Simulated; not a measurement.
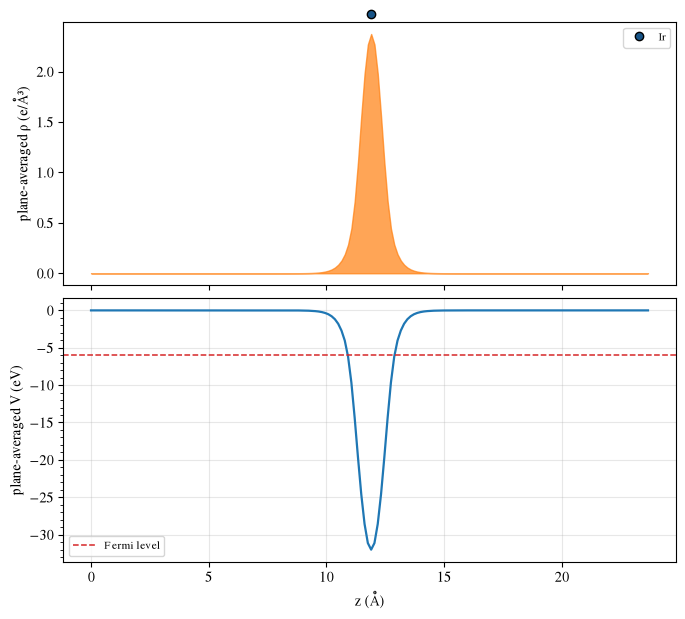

*Ir. Plane average of the electrostatic potential (local pseudopotential plus Hartree) felt by an electron and of the valence charge density (pseudo) across the slab. Circles mark the heights of the atoms.*

A structure generated by program, which may or may not match a known phase; the program warned that a starting moment wasn't kept; spin-polarised, but the moments vanished.

Method: DFT PBE, scalar-relativistic, plane waves, PAW.

**What is the work function?**

The potential is flat in the vacuum, 6.01 eV above the Fermi level; this is the work function, the same on both faces.

**How thick is the slab, and how wide the vacuum?**

The outermost nuclei are 0.0 Å apart, in 1 atomic plane; the rest of the cell's height, 23.8 Å, is vacuum.

Run time: the PBE cell relaxation behind this needed 2.1 min (wall time) on one thread of Arm Neoverse V1, with a peak memory of 0.55 GiB. The host was shared with other jobs. The program was a development build.
